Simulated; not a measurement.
# armchair silicene nanoribbon (N = 3, Cl edges): bands by functional and under strain, part 2 of 3

Aim: is the armchair silicene nanoribbon (N = 3, Cl edges) a metal or a semiconductor?

DFT PBE, plane waves, PAW; relaxation of a wire's period (the session's first sound run).

So far. Step 2 (Relaxing the period): The cell's length comes to 7.005 Å with spin left out.

## Step 3: Bands of the perfect wire

This step: DFT PBE, plane waves, PAW; channels and complex bands of a perfect wire.

At the relaxed period the Bloch states of the perfect wire are found at each energy: those that move forward count the open channels, and those that decay describe how a disturbance dies away inside the wire itself. An energy step of 0.035 eV is under the 0.039 eV that the program asks for its thermal average at 300 K.

Input file input.yaml:

```yaml
crystal:
  lattice:
    - [14.586, 0.0, 0.0]
    - [0.0, 7.45, 0.0]
    - [0.0, 0.0, 7.0046675373]
  atoms:
    - { symbol: Si, position: [0.380262512, 0.555963961, 0.014691472] }
    - { symbol: Si, position: [0.619763714, 0.555963961, 0.014691472] }
    - { symbol: Si, position: [0.380262512, 0.444036039, 0.318641861] }
    - { symbol: Si, position: [0.619763714, 0.444036039, 0.318641861] }
    - { symbol: Cl, position: [0.248876985, 0.449414952, 0.428838456] }
    - { symbol: Cl, position: [0.751149241, 0.449414952, 0.428838456] }
    - { symbol: Si, position: [0.500013113, 0.542234908, 0.504999828] }
    - { symbol: Si, position: [0.500013113, 0.457765092, 0.828333505] }
    - { symbol: Cl, position: [0.248876985, 0.550585048, 0.904494877] }
    - { symbol: Cl, position: [0.751149241, 0.550585048, 0.904494877] }
kpoints:
  mp_grid: { grid: [1, 1, 12] }
  band_path: { path: ["Γ", Z], npoints: 50 }
scf:
  occupations: { method: fermi_dirac, width: 0.05 }
hamiltonian:
  xc: pbe
output:
  transmission:
    e_range: [-2, 2]
    de: 0.035
    kmesh: [1, 1]
    reduced_basis: true
    leads: [[0, 0]]
  dos: { e_range: [-5, 4] }
  write_potential: true
  write_density: true
  volumetric_format: npy
  elf: true
```

On the command line:

```console
$ dft run input.yaml --threads 8 --pin off --max-ram 16384MiB --backend cpu --events-out ev --progress --plain --runs-dir out
```

Numbers of over 12 decimals in the logs are rounded to 6 here.

What it wrote:

```text
[...]
Crystal: 10 atoms, lattice volume = 761.167 Å³
Basis set: ecut = 420 eV, 14867 PW (Γ)
Bands: 36, of which v1, the nominal top of the filled ones, is band 26 counted from 1 (25 counted from 0)
Symmetry: 4 space group operations
[...]
k-points: 7 of 12
[...]
SCF iter   1: F=—  HF=-8133.634114 eV  |F-HF|=—  |Δ(HF+E_count)|=         —  Δρ=2.03e-3  dr2=6.42e-2  ethr=1.77e-3  ⟨swp⟩=12.7  Hψ=1707  notcnv=0  defer=5
[...]
SCF iter   7: F=-8133.633597 eV  HF=-8133.633597 eV  |F-HF|=6.72e-8  |Δ(HF+E_count)|=   9.29e-7  Δρ=2.18e-6  dr2=4.07e-8  ethr=1.92e-10  ⟨swp⟩=13.6  Hψ=1146  notcnv=0
SCF 1 converged in 7 iterations: F = -8133.633597 eV  dr2 = 4.07e-8
[...]
NSCF: frozen V_eff on 51 k-points
transmission: 9 of 54 steps passed
transmission: 18 of 54 steps passed
[...]
transmission: 54 of 54 steps passed
WARN: The output density's exchange-correlation potential varies sharply where the density is thin. Do not read a vacuum level from v_tot or v_xc, or from such a field of the output density. On a cell that repeats whose density bears no net charge and no dipole along the vacuum's axis use v_es (v_loc + v_h of the components); under efield.dipole_correction with no amplitude use v_es + v_field, which holds any externa [...]
Second SCF, for the conductance: iteration 1, dr2 1.751e-7 eV
Second SCF, for the conductance: iteration 2, dr2 2.877e-8 eV
Second SCF, for the conductance: iteration 3, dr2 7.670e-9 eV
transmission: 9 of 54 steps passed
transmission: 18 of 54 steps passed
[...]
transmission: 54 of 54 steps passed
SCF converged after 7 iterations
Free energy (F): -8133.633597 eV
[...]
Internal energy: -8133.633159 eV  (E = F + TS)
E sigma→0 (E₀):  -8133.633378 eV
Entropy (-TS):   -0.000438 eV (-0.044 meV/atom)
Fermi energy:    -2.079448 eV
[...]
--- Band table (eV; the first three rows and the last of 7) ---
  k-point 0: bands = [... 22 lower, -4.3376, -3.9449, -2.5141, -2.4785, -1.7858, -0.5948, -0.3445, 0.0147, ... 6 higher]
  k-point 1: bands = [... 22 lower, -4.2680, -3.9797, -2.6373, -2.4787, -1.6513, -0.6059, -0.4893, -0.0303, ... 6 higher]
  k-point 2: bands = [... 22 lower, -4.1063, -4.0632, -2.8791, -2.4808, -1.3774, -0.6782, -0.6346, -0.0329, ... 6 higher]
  k-point 6: bands = [... 22 lower, -3.8379, -3.7311, -3.4983, -2.5393, -0.8570, -0.6982, -0.3126, -0.2617, ... 6 higher]
--- Transmission ---
  basis      : 961 plane waves across, 9 finite elements along
  points     : 1, standing for a mesh of 1 x 1
  filling    : by a second SCF (3 iterations) under fermi_dirac of width 0.025852 eV on a mesh of 1 x 1 x 23, whose Fermi level is -2.102270 eV
  energies   : 115 from -2.000000 to 1.990000 eV about the Fermi level, 0.035000 eV apart; the leads are filled to 0.000000 eV, and channels, transmission and decay are at -0.005000 eV
  crystal 0  : Si6Cl4, at the sites [0, 0], period 7.0047 Å: whole cells are its period
    offset         : up to 0.0000 Å between an atom of the period and one for which it stands
    filled         : 0.0 meV under the level at which it is neutral
    channels       : 0.000000e0 a spin
    conductance    : 3.8665e8 S/m² at 300 K; may be off by some 0.4 % by where its bands' edges are placed, 0.1 % from the distance to neutral
    slowest decay  : 0.0805 /Å at (0.0000, 0.0000)
```

Elapsed: 1.9 min, on 8 threads of Intel Xeon 6975P-C (Granite Rapids), shared host; peak memory 2.7 GiB.

Reading the cycles: dr2 is the Hartree energy of the density residual (eV), the measure of convergence; HF is the Harris–Foulkes estimate of the energy, which meets the free energy F at convergence.

Numbers from this step:

```yaml
energy_at_zero_smearing: -8133.6334 eV
channels_at_the_energy_nearest_the_fermi_level_one_spin: 0
conductance_of_the_lead_as_this_run_defines_it: 5.42e-6 G₀
slowest_decay_in_the_lead_at_the_energy_nearest_the_fermi_level: 0.0805 Å⁻¹
band_gap: 0.6926 eV
```

Table of open channels of the lead, one spin by energy, zero at the Fermi level:

| energy (eV) | open channels of the lead, one spin |
| --- | --- |
| -2.0000 | 3 |
| -1.7550 | 2 |
| -1.5100 | 2 |
| -1.2650 | 1 |
| -0.9850 | 1 |
| -0.7400 | 1 |
| -0.4950 | 1 |
| -0.2500 | 0 |
| -0.0050 | 0 |
| 0.2400 | 0 |
| 0.4850 | 1 |
| 0.7650 | 1 |
| 1.0100 | 1 |
| 1.2550 | 0 |
| 1.5000 | 3 |
| 1.7450 | 2 |

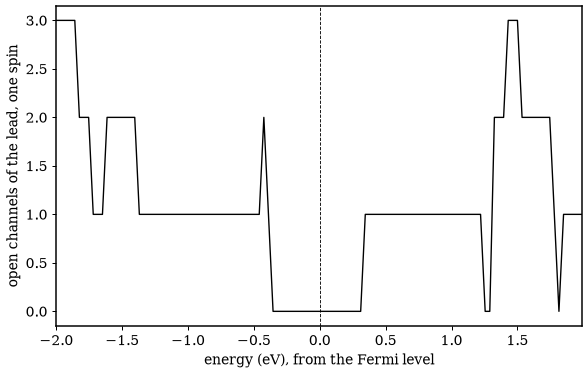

Open channels of the lead, one spin, plotted against energy.

The slowest values at each energy, most degenerate partners merged, listed up to 1.5 1/Å. Im kz of the slowest decaying states against energy, zero at the Fermi level:

```csv
energy (eV),decay 1 (Å⁻¹),decay 2 (Å⁻¹),decay 3 (Å⁻¹),decay 4 (Å⁻¹)
-2.0000,0.296,0.408,0.612,0.712
-1.7550,0.114,0.304,0.439,0.608
-1.5100,0.232,0.284,0.469,0.588
-1.2650,0.103,0.285,0.525,0.772
-0.9850,0.162,0.304,0.507,0.759
-0.7400,0.176,0.314,0.476,0.756
-0.4950,0.126,0.319,0.413,0.751
-0.2500,0.0683,0.278,0.319,0.442
-0.0050,0.0805,0.314,0.327,0.460
0.2400,0.0492,0.304,0.338,0.465
0.4850,0.287,0.333,0.465,0.720
0.7650,0.256,0.312,0.460,0.699
1.0100,0.210,0.277,0.451,0.661
1.2550,0.0388,0.0965,0.208,0.439
1.5000,0.150,0.245,0.423,0.524
1.7450,0.150,0.265,0.271,0.403
```

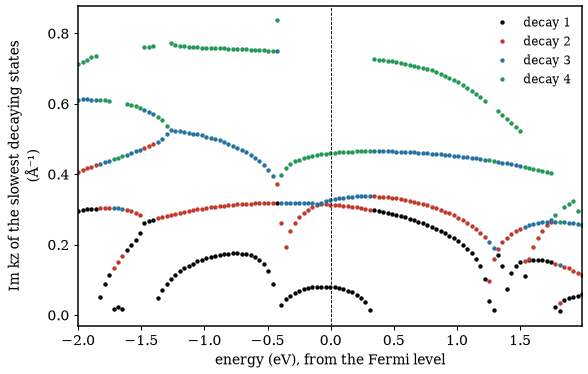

Im kz of the slowest decaying states against energy.

Electronic bands along the path, in eV, zero at the Fermi level:

| point | band 23 | band 24 | band 25 | band 26 | band 27 | band 28 | band 29 | band 30 |
| --- | --- | --- | --- | --- | --- | --- | --- | --- |
| Γ | -2.26 | -1.87 | -0.43 | -0.40 | 0.29 | 1.48 | 1.73 | 2.09 |
| Z | -1.76 | -1.65 | -1.42 | -0.46 | 1.22 | 1.38 | 1.77 | 1.82 |

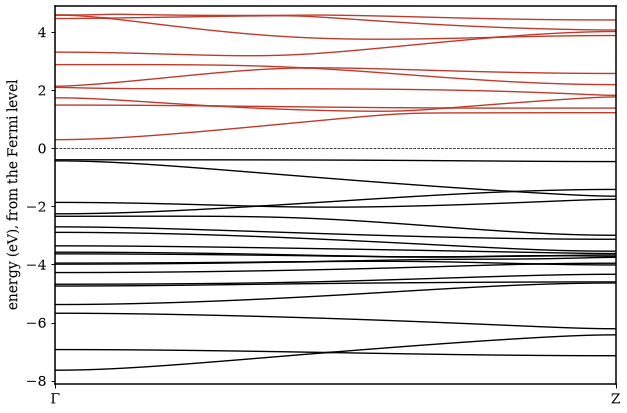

Electronic bands along the path; lines of filled and empty bands in two colours.

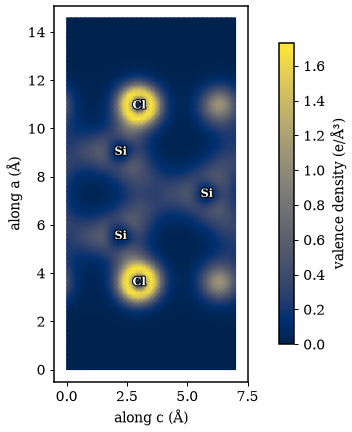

Valence density in the ca plane at fractional y = 0.444, with atoms of Si and Cl within 0.2 Å of it. It is the smooth field of the valence electrons, not physical close to the nuclei.

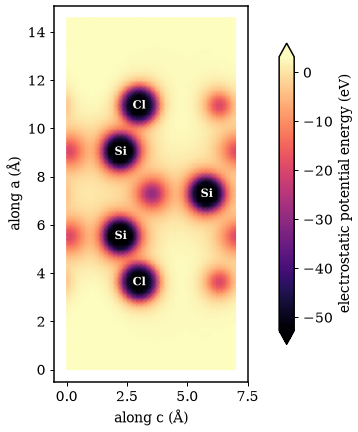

Electrostatic potential energy in the ca plane at fractional y = 0.444, with atoms of Si and Cl within 0.2 Å of it. With pseudopotentials it is smooth inside the atoms' cores, unlike the true potential.

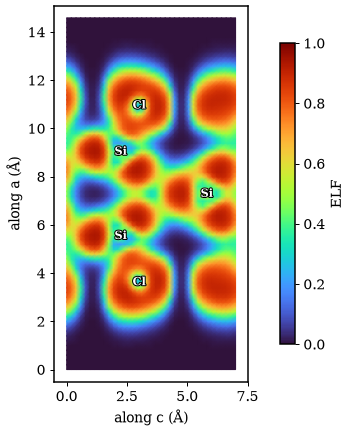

ELF in the ca plane at fractional y = 0.444, with atoms of Si and Cl within 0.2 Å of it. It is the smooth field of the valence electrons, not physical close to the nuclei.

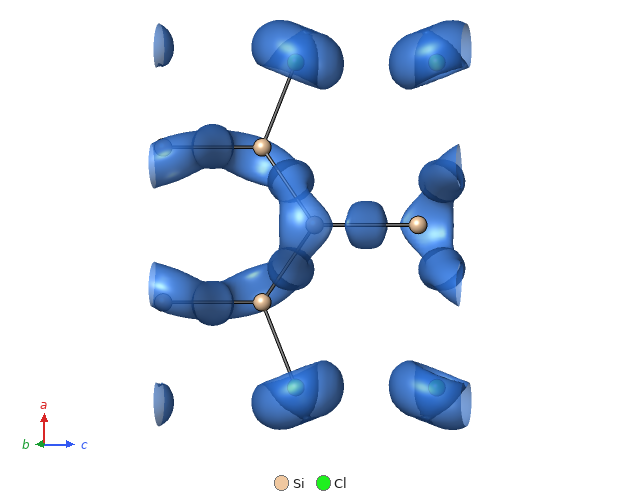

Surface of ELF = 0.85. Bonds to atoms that aren't drawn are left out.

By hand: a barrier of this wire, of length L, would pass T ∝ exp(−2κL) at this energy; with κ = 0.0805 Å⁻¹ one decade takes ln 10 / (2κ) = 14.3 Å.

At the computed energy nearest the Fermi level there are 0 channels a spin, and the thermal average gives 5.4e-6 G₀; the gap is 0.69 eV.

## Step 4: Another level of theory, level LDA, cutoff 420 eV

This step: DFT LDA, plane waves, PAW; bands of a perfect wire at the PBE geometry.

The atoms stay at the PBE geometry and the functional changes. At fixed atoms LDA and the gradient-corrected functionals usually give like bands; this run checks that. Against the first PBE run of this kind, the mesh along the wire has 9 points against 12.

input.yaml: that of step 3 with these lines changed.

```diff
@@ -17,3 +17,3 @@
 kpoints:
-  mp_grid: { grid: [1, 1, 12] }
+  mp_grid: { grid: [1, 1, 9] }
   band_path: { path: ["Γ", Z], npoints: 50 }
@@ -22,14 +22,2 @@
 hamiltonian:
-  xc: pbe
-output:
-  transmission:
-    e_range: [-2, 2]
-    de: 0.035
-    kmesh: [1, 1]
-    reduced_basis: true
-    leads: [[0, 0]]
-  dos: { e_range: [-5, 4] }
-  write_potential: true
-  write_density: true
-  volumetric_format: npy
-  elf: true
+  xc: lda
```

What it wrote:

```text
[...]
Crystal: 10 atoms, lattice volume = 761.167 Å³
Basis set: ecut = 420 eV, 14867 PW (Γ)
Bands: 36, of which v1, the nominal top of the filled ones, is band 26 counted from 1 (25 counted from 0)
Symmetry: 4 space group operations
[...]
k-points: 5 of 9
[...]
SCF iter   1: F=—  HF=-7827.491328 eV  |F-HF|=—  |Δ(HF+E_count)|=         —  Δρ=3.10e-3  dr2=1.11e-1  ethr=1.77e-3  ⟨swp⟩=12.0  Hψ=1195  notcnv=0  defer=3
[...]
SCF iter   7: F=-7827.476857 eV  HF=-7827.476857 eV  |F-HF|=8.40e-10  |Δ(HF+E_count)|=   1.26e-7  Δρ=8.69e-7  dr2=1.05e-8  ethr=1.92e-10  ⟨swp⟩=13.4  Hψ=688  notcnv=0
SCF 1 converged in 7 iterations: F = -7827.476857 eV  dr2 = 1.05e-8
[...]
SCF converged after 7 iterations
Free energy (F): -7827.476857 eV
[...]
Internal energy: -7827.476324 eV  (E = F + TS)
E sigma→0 (E₀):  -7827.476591 eV
Entropy (-TS):   -0.000533 eV (-0.053 meV/atom)
Fermi energy:    -2.243805 eV
[...]
--- Band table (eV; the first three rows and the last of 5) ---
  k-point 0: bands = [... 22 lower, -4.4962, -4.1023, -2.6673, -2.6320, -1.9523, -0.7651, -0.5703, -0.2098, ... 6 higher]
  k-point 1: bands = [... 22 lower, -4.3781, -4.1611, -2.8683, -2.6325, -1.7317, -0.7998, -0.7857, -0.2142, ... 6 higher]
  k-point 2: bands = [... 22 lower, -4.2608, -4.1304, -3.2083, -2.6382, -1.3400, -1.0064, -0.8325, -0.2117, ... 6 higher]
  k-point 4: bands = [... 22 lower, -4.0609, -3.8104, -3.6715, -2.6889, -1.0957, -0.8772, -0.5905, -0.3555, ... 6 higher]
```

Run time: 3.5 s. Hardware: 8 threads; peak memory 1.8 GiB.

This step gave:

| Quantity | Value |
| --- | --- |
| energy at zero smearing | -7827.4766 eV |
| band gap | 0.6797 eV |

The electronic bands at the labelled points (eV, zero at the Fermi level):

| point | band 23 | band 24 | band 25 | band 26 | band 27 | band 28 | band 29 | band 30 |
| --- | --- | --- | --- | --- | --- | --- | --- | --- |
| Γ | -2.25 | -1.86 | -0.42 | -0.39 | 0.29 | 1.48 | 1.67 | 2.03 |
| Z | -1.75 | -1.65 | -1.40 | -0.45 | 1.15 | 1.37 | 1.77 | 1.80 |

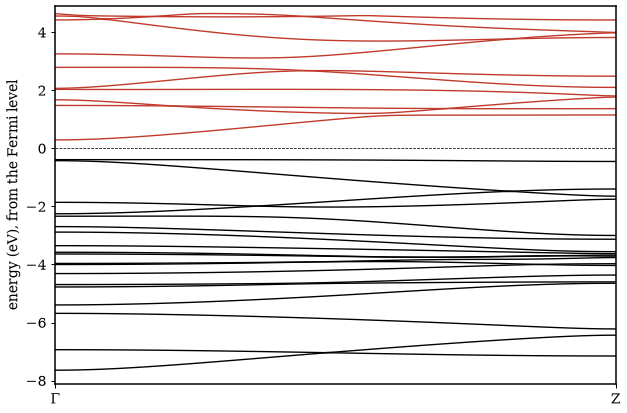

Electronic bands along the path; lines of filled and empty bands in two colours.

The gap is 0.680 eV, against 0.693 eV under PBE at the relaxed period.

## Step 5: Levels at the same atoms, level PBEsol, cutoff 420 eV

This step: DFT PBEsol, plane waves, PAW; bands of a perfect wire at the PBE geometry.

The atoms stay at the PBE geometry and the functional changes. At fixed atoms LDA and the gradient-corrected functionals usually give like bands; this run checks that. Against the first PBE run of this kind, the mesh along the wire has 9 points against 12.

input.yaml: that of step 4 with these lines changed.

```diff
@@ -22,2 +22,2 @@
 hamiltonian:
-  xc: lda
+  xc: pbesol
```

What it wrote:

```text
[...]
Crystal: 10 atoms, lattice volume = 761.167 Å³
Basis set: ecut = 420 eV, 14867 PW (Γ)
Bands: 36, of which v1, the nominal top of the filled ones, is band 26 counted from 1 (25 counted from 0)
Symmetry: 4 space group operations
[...]
k-points: 5 of 9
[...]
--- Band table (eV; the first three rows and the last of 5) ---
  k-point 0: bands = [... 22 lower, -4.3518, -3.9512, -2.5285, -2.4898, -1.8061, -0.6080, -0.3906, 0.0073, ... 6 higher]
  k-point 1: bands = [... 22 lower, -4.2325, -4.0120, -2.7291, -2.4902, -1.5852, -0.6280, -0.6172, -0.0274, ... 6 higher]
  k-point 2: bands = [... 22 lower, -4.1192, -3.9835, -3.0696, -2.4955, -1.1913, -0.8315, -0.6732, -0.0296, ... 6 higher]
  k-point 4: bands = [... 22 lower, -3.9239, -3.6727, -3.5255, -2.5436, -0.9359, -0.7163, -0.4324, -0.1873, ... 6 higher]
[key lines of the parts left out:]
SCF converged after 7 iterations
Free energy (F): -7972.333972 eV
Fermi energy:    -2.099335 eV
```

Wall time 3.7 s (8 threads); peak memory 1.8 GiB; 27 s of CPU time.

Electronic bands along the path, in eV, zero at the Fermi level:

```
point  band 23  band 24  band 25  band 26  band 27  band 28  band 29  band 30
    Γ    -2.25    -1.85    -0.43    -0.39     0.29     1.49     1.71     2.11
    Z    -1.76    -1.65    -1.40    -0.45     1.16     1.38     1.78     1.83
```

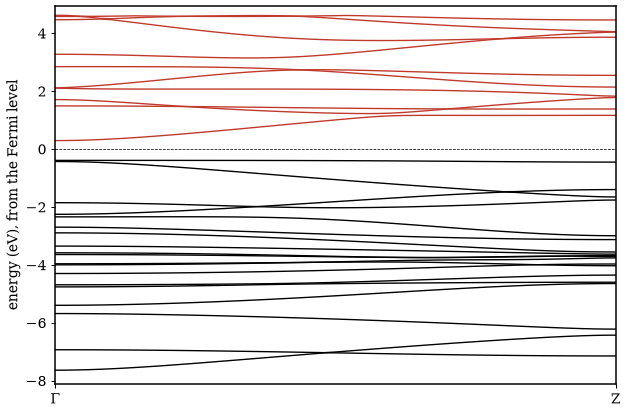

Electronic bands along the path; lines of filled and empty bands in two colours.

The gap is 0.684 eV, against 0.693 eV under PBE at the relaxed period.

## Step 6: Levels at the same atoms, level r2SCAN, cutoff 500 eV

This step: DFT r2SCAN, plane waves, PAW; bands of a perfect wire at the PBE geometry.

The atoms stay at the PBE geometry and the functional changes. r2SCAN also reads the kinetic-energy density; it often gives larger moments and wider gaps than PBE, at a higher cost. Against the first PBE run of this kind, the cutoff is 500 eV against 420 and the mesh along the wire has 9 points against 12.

input.yaml: that of step 5 with these lines changed.

```diff
@@ -22,2 +22,2 @@
 hamiltonian:
-  xc: pbesol
+  xc: r2scan
```

What it wrote:

```text
[...]
Crystal: 10 atoms, lattice volume = 761.167 Å³
Basis set: ecut = 500 eV, 19307 PW (Γ), exchange–correlation on 432×240×216 points (64 copies of the dense FFT grid, shifted against one another)
Bands: 36, of which v1, the nominal top of the filled ones, is band 26 counted from 1 (25 counted from 0)
Symmetry: 4 space group operations
[...]
k-points: 5 of 9
[...]
--- Band table (eV; the first three rows and the last of 5) ---
  k-point 0: bands = [... 22 lower, -4.6129, -4.1845, -2.6596, -2.6351, -1.8724, -0.5808, -0.1858, 0.1775, ... 6 higher]
  k-point 1: bands = [... 22 lower, -4.4879, -4.2519, -2.8722, -2.6354, -1.6378, -0.6009, -0.3960, 0.1285, ... 6 higher]
  k-point 2: bands = [... 22 lower, -4.3676, -4.2277, -3.2353, -2.6403, -1.2143, -0.6462, -0.6222, 0.1076, ... 6 higher]
  k-point 4: bands = [... 22 lower, -4.1499, -3.8820, -3.7610, -2.6834, -0.7582, -0.6921, -0.3891, -0.1011, ... 6 higher]
[key lines of the parts left out:]
SCF converged after 8 iterations
Free energy (F): -8169.422145 eV
Fermi energy:    -2.204000 eV
```

The job ended after 8.2 s (8 threads; peak memory 3.1 GiB).

The gap is 0.763 eV, against 0.693 eV under PBE at the relaxed period.

## Step 7: Levels at the same atoms, level HSE06, cutoff 420 eV

This step: DFT HSE06, plane waves, PAW; levels of a perfect wire at the PBE geometry.

The atoms stay at the PBE geometry and the functional changes. HSE06 mixes in a quarter of short-range exact exchange, which removes part of the self-interaction that closes gaps; it is dear, so the mesh is thinner and no path is run. Against the first PBE run of this kind, the mesh along the wire has 5 points against 12.

input.yaml: that of step 6 with these lines changed.

```diff
@@ -17,4 +17,3 @@
 kpoints:
-  mp_grid: { grid: [1, 1, 9] }
-  band_path: { path: ["Γ", Z], npoints: 50 }
+  mp_grid: { grid: [1, 1, 5] }
 scf:
@@ -22,2 +21,2 @@
 hamiltonian:
-  xc: r2scan
+  xc: hse06
```

What it wrote:

```text
exact exchange: scf.exx.singularity resolves to wigner_seitz, which cuts the screened interaction at the faces of the exchange supercell's Wigner-Seitz cell, so that each pair interacts once, at the shortest of its separations (the periodic images that this leaves out come, for a point-like exchange hole, to about 0.028 eV on a filled level). The cut falls within the interaction's reach, and what an exchange supercel [...]
[...]
Crystal: 10 atoms, lattice volume = 761.167 Å³
[...]
E sigma→0 (E₀):  -8138.573767 eV
Entropy (-TS):   -0.000035 eV (-0.004 meV/atom)
Fermi energy:    -2.278169 eV
[...]
--- Band table (eV) ---
  k-point 0: bands = [... 22 lower, -5.0482, -4.5548, -2.8353, -2.8029, -1.8052, -0.4070]
  k-point 1: bands = [... 22 lower, -4.7301, -4.7072, -3.3509, -2.8426, -1.1904, -0.4671]
  k-point 2: bands = [... 22 lower, -4.5555, -4.2267, -4.0473, -2.8849, -0.5561, -0.5266]
  guard bands above this table: 8 of the run's 36 bands. The solve was not asked for them (output.publish_guard_bands: true or output.eigenvalues: true publishes all)
[key lines of the parts left out:]
Free energy (F): -8138.573785 eV
```

It took 14 s on 8 threads; peak memory 1.9 GiB; 98 s of CPU time.

The gap is 0.998 eV, against 0.693 eV under PBE at the relaxed period.

## Step 8: The series together

Times are for 8 threads of Intel Xeon 6975P-C (Granite Rapids), shared host. The runs compared:

```csv
no.,level,band gap (eV),time,memory (GiB)
1,LDA,0.6797,3.5 s,1.8
2,PBEsol,0.6837,3.7 s,1.8
3,r2SCAN,0.7627,8.2 s,3.1
4,HSE06,0.9977,14 s,1.9
```

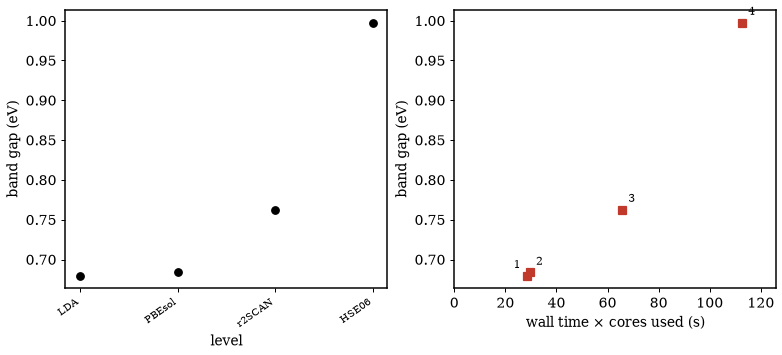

The series as plots; the last panel sets the first result against cost, with the runs numbered as in the table.

[end of part 2 of 3]

[Logs are printed without paths, hosts, clocks, repeated set-up lines and the standing remarks that a program may print on its own settings, such as how far it seeks lower states.]

[Hosts, paths, dates, database ids (printed as entryN), source tags and the programs' standing remarks are cut or masked in the printed files.]
